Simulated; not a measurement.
**What a change does: single-point calculation on AlN**

System: AlN (4 atoms in the cell).
Method of the first run: DFT PBEsol, scalar-relativistic, plane waves, PAW, no spin polarisation.

The structure was built on a prototype by a generator; it need not be a known phase. Text and figures count atoms from 1; the logs count them from 0 in places.

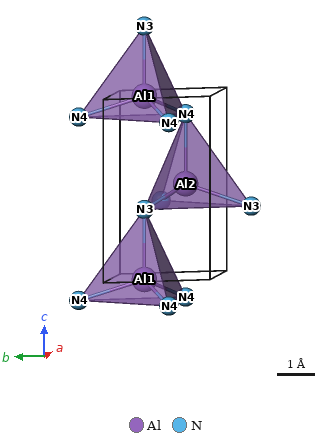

Figure 1. The structure (polyhedral view of the cell of the calculation, seen at an oblique angle; polyhedra are completed across the faces of the cell; atoms are numbered from 1 in the order of the input).

**Input file, the first run**
```yaml
crystal:
  lattice:
    - [3.1138306911, 2.9e-09, 0.0]
    - [-1.556915348, 2.6966564801, 0.0]
    - [0.0, 0.0, 4.9835578883]
  atoms:
    - { symbol: Al, position: [0.3333333333, 0.6666666667, -0.0034967538] }
    - { symbol: Al, position: [0.6666666667, 0.3333333333, 0.4965032462] }
    - { symbol: "N", position: [0.3333333333, 0.6666666667, 0.3784967538] }
    - { symbol: "N", position: [0.6666666667, 0.3333333333, 0.8784967538] }
basis:
  ecutwfc: 420
kpoints:
  mp_grid: { grid: [6, 6, 4] }
  band_path:
    path:
      - [0.0, 0.0, 0.0]
      - [0.5, 0.0, 0.0]
      - [0.3333333333, 0.3333333333, 0.0]
      - [0.0, 0.0, 0.5]
      - [0.5, 0.0, 0.5]
      - [0.3333333333, 0.3333333333, 0.5]
    npoints: 1
hamiltonian:
  xc: pbesol
scf:
  occupations: { method: gaussian, width: 0.02 }
  n_extra_bands: 5
output:
  forces: true
  stress: true
  eigenvalues: true
```

Launched with:
```bash
dft run input.yaml --threads 2 --pin off --max-ram 5120MiB --backend cpu --events-out ev --progress --plain --runs-dir out
```

Hardware: 2 threads of Intel Xeon (Sapphire Rapids), 64 GiB of memory available, shared host.

**Output, shortened to warnings, some set-up lines, iterations and results (the first run)**
```
Basis set: ecut = 420 eV, 809 PW (Γ), exchange–correlation on 48×48×72 points (8 copies of the dense FFT grid, shifted against one another)
Symmetry: 12 space group operations
k-points: 21 of 144 (time reversal used)
Initial density: superposition of atomic densities (neutral atoms: chi_scale 0, normalization atom), corrected by the library's trained network
[...]
SCF iter   1: F=—  HF=-1811.928960 eV  |F-HF|=—  |Δ(HF+E_count)|=         —  Δρ=1.03e-2  dr2=4.73e-2  ethr=1.77e-3  ⟨swp⟩=6.2  Hψ=1803  notcnv=0
SCF iter   2: F=—  HF=-1811.915688 eV  |F-HF|=—  |Δ(HF+E_count)|=   1.33e-2  Δρ=1.70e-3  dr2=1.47e-3  ethr=2.96e-4  ⟨swp⟩=2.9  Hψ=615  notcnv=0  defer=16
SCF iter   3: F=—  HF=-1811.915335 eV  |F-HF|=—  |Δ(HF+E_count)|=   3.52e-4  Δρ=4.59e-4  dr2=4.62e-5  ethr=9.20e-6  ⟨swp⟩=2.6  Hψ=404  notcnv=0  defer=21
SCF iter   4: F=—  HF=-1811.915213 eV  |F-HF|=—  |Δ(HF+E_count)|=   1.22e-4  Δρ=1.62e-5  dr2=4.48e-8  ethr=6.25e-10  ⟨swp⟩=7.3  Hψ=1652  notcnv=0
SCF iter   5: F=-1811.915213 eV  HF=-1811.915213 eV  |F-HF|=3.00e-10  |Δ(HF+E_count)|=   1.48e-8  Δρ=2.20e-6  dr2=8.40e-10  ethr=2.80e-10  ⟨swp⟩=2.1  Hψ=374  notcnv=0
SCF iter   6: F=-1811.915213 eV  HF=-1811.915213 eV  |F-HF|=3.39e-11  |Δ(HF+E_count)|=  4.92e-10  Δρ=4.45e-7  dr2=5.49e-11  ethr=5.25e-12  ⟨swp⟩=1.1  Hψ=746  notcnv=0
SCF 1 converged in 6 iterations: F = -1811.915213 eV  dr2 = 5.49e-11
NSCF: frozen V_eff on 6 k-points
SCF converged after 6 iterations
Free energy (F): -1811.915213 eV
Harris-Foulkes:  -1811.915213 eV  (|F-HF|=3.39e-11)
Internal energy: -1811.915213 eV  (E = F + TS)
E sigma→0 (E₀):  -1811.915213 eV
Fermi energy:    9.088497 eV
--- Per-component energies (eV) ---
  E_band       = 28.531080
  E_kinetic    = 317.507249
  E_local      = -446.193504  (includes V_loc(G=0)·N_el)
  E_nonlocal   = 111.262874
  E_hartree    = 153.735570
  E_xc         = -201.378641
  E_vxc        = -214.926630  (∫ρ·V_xc dr)
  E_paw        = -1155.479907  (= ΣΔE_a)
  E_vpaw       = -46.590228  (= ΣTr[D̂ρ^β])
  E_aug_tail   = 0.000188  (compensation charges beyond the density's cutoff)
  E_ewald      = -591.463517
  E_core_change = 0.094476  (= ΣΔE_core)
  E_smearing   = -0.000000  (= −TS)
  E_closure    = -0.000000  (closes the sum)
  Σ components = -1811.915213   (vs F -1811.915213, Δ=0.00e0)
--- Forces (eV/Å), atoms counted from 1 ---
  atom   1  Al     0.00000000     0.00000000    -0.00065463
  atom   2  Al    -0.00000000    -0.00000000    -0.00065463
  atom   3  N      0.00000000    -0.00000000     0.00065440
  atom   4  N     -0.00000000     0.00000000     0.00065440
  max |Σ_I F_I| component: 4.74e-7 eV/Å
--- Stress (GPa, compression-positive) ---
       -0.008486       0.000000      -0.000000
       -0.000000      -0.008486       0.000000
       -0.000000       0.000000      -0.025860
  P = ⅓ Tr σ = -0.0143 GPa (-0.143 kbar)
```

The input of the second run differs as follows (lines with − go, lines with + come):
```diff
-  mp_grid: { grid: [6, 6, 4] }
+  mp_grid: { grid: [9, 9, 6] }
```

Predict how the results change.

The free energy of the second run is 0.36 meV per atom lower, which measures how much it depends on this numerical setting. The number of SCF iterations is the same. The irreducible k-points go from 21 to 48.

**Output, shortened to warnings, some set-up lines, iterations and results (the second run)**
```
Basis set: ecut = 420 eV, 809 PW (Γ), exchange–correlation on 48×48×72 points (8 copies of the dense FFT grid, shifted against one another)
Symmetry: 12 space group operations
k-points: 48 of 486 (time reversal used)
Initial density: superposition of atomic densities (neutral atoms: chi_scale 0, normalization atom), corrected by the library's trained network
[...]
SCF iter   1: F=—  HF=-1811.930539 eV  |F-HF|=—  |Δ(HF+E_count)|=         —  Δρ=1.04e-2  dr2=4.80e-2  ethr=1.77e-3  ⟨swp⟩=6.1  Hψ=4154  notcnv=0
SCF iter   2: F=—  HF=-1811.917131 eV  |F-HF|=—  |Δ(HF+E_count)|=   1.34e-2  Δρ=1.71e-3  dr2=1.48e-3  ethr=3.00e-4  ⟨swp⟩=3.0  Hψ=1417  notcnv=0  defer=37
SCF iter   3: F=—  HF=-1811.916781 eV  |F-HF|=—  |Δ(HF+E_count)|=   3.50e-4  Δρ=4.64e-4  dr2=4.70e-5  ethr=9.25e-6  ⟨swp⟩=2.8  Hψ=985  notcnv=0  defer=48
SCF iter   4: F=—  HF=-1811.916660 eV  |F-HF|=—  |Δ(HF+E_count)|=   1.21e-4  Δρ=1.69e-5  dr2=4.59e-8  ethr=6.25e-10  ⟨swp⟩=7.4  Hψ=3831  notcnv=0
SCF iter   5: F=-1811.916660 eV  HF=-1811.916660 eV  |F-HF|=3.56e-10  |Δ(HF+E_count)|=   1.40e-8  Δρ=2.09e-6  dr2=7.31e-10  ethr=2.87e-10  ⟨swp⟩=2.0  Hψ=855  notcnv=0
SCF iter   6: F=-1811.916660 eV  HF=-1811.916660 eV  |F-HF|=7.28e-12  |Δ(HF+E_count)|=  5.23e-10  Δρ=2.55e-7  dr2=1.69e-11  ethr=4.57e-12  ⟨swp⟩=1.0  Hψ=1778  notcnv=0
SCF 1 converged in 6 iterations: F = -1811.916660 eV  dr2 = 1.69e-11
NSCF: frozen V_eff on 6 k-points
SCF converged after 6 iterations
Free energy (F): -1811.916660 eV
Harris-Foulkes:  -1811.916660 eV  (|F-HF|=7.28e-12)
Internal energy: -1811.916660 eV  (E = F + TS)
E sigma→0 (E₀):  -1811.916660 eV
Fermi energy:    9.087844 eV
--- Per-component energies (eV) ---
  E_band       = 28.518566
  E_kinetic    = 317.496044
  E_local      = -446.178413  (includes V_loc(G=0)·N_el)
  E_nonlocal   = 111.267515
  E_hartree    = 153.724191
  E_xc         = -201.378303
  E_vxc        = -214.926045  (∫ρ·V_xc dr)
  E_paw        = -1155.478842  (= ΣΔE_a)
  E_vpaw       = -46.589085  (= ΣTr[D̂ρ^β])
  E_aug_tail   = 0.000188  (compensation charges beyond the density's cutoff)
  E_ewald      = -591.463517
  E_core_change = 0.094476  (= ΣΔE_core)
  E_smearing   = -0.000000  (= −TS)
  E_closure    = -0.000000  (closes the sum)
  Σ components = -1811.916660   (vs F -1811.916660, Δ=0.00e0)
--- Forces (eV/Å), atoms counted from 1 ---
  atom   1  Al     0.00000000     0.00000000     0.00037920
  atom   2  Al    -0.00000000    -0.00000000     0.00037920
  atom   3  N      0.00000000    -0.00000000    -0.00037599
  atom   4  N     -0.00000000     0.00000000    -0.00037599
  max |Σ_I F_I| component: 6.43e-6 eV/Å
--- Stress (GPa, compression-positive) ---
       -0.001587      -0.000000      -0.000000
       -0.000000      -0.001587       0.000000
       -0.000000       0.000000      -0.006770
  P = ⅓ Tr σ = -0.0033 GPa (-0.033 kbar)
```

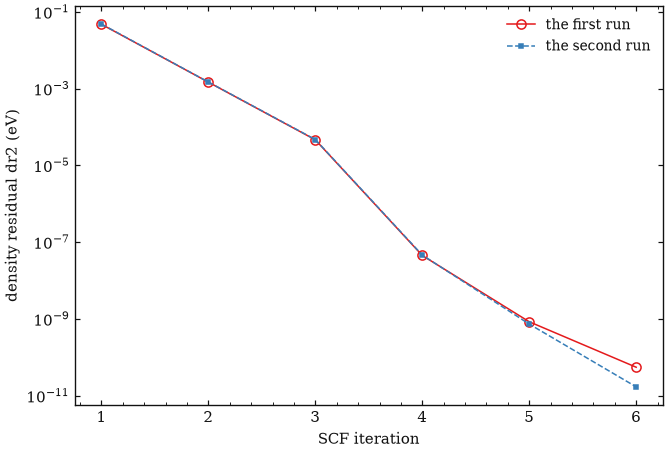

Figure 2. Convergence of the two runs: density residual dr2 against the SCF iteration. The first run takes 6 iterations in all, and the second run takes 6.

**The two runs side by side**

| quantity | the first run | the second run |
| --- | --- | --- |
| outcome | converged | converged |
| free energy per atom (eV) | −452.9788 | −452.9792 |
| gap on the mesh (eV) | 4.09 | 4.09 |
| pressure (GPa) | −0.01 | 0.00 |
| largest force (eV/Å) | 0.001 | 0.000 |
| SCF iterations | 6 | 6 |
| irreducible k-points | 21 | 48 |
| plane waves at Γ | 809 | 809 |

Time and hardware: of two timed runs behind this (inputs of 4 atoms), the shorter took 0.91 s of wall time and the longer 1.5 s, on 2 threads of Intel Xeon Platinum 8375C (Ice Lake) or Intel Xeon Platinum 8488C (Sapphire Rapids). The machines were shared, and the program was a development build.
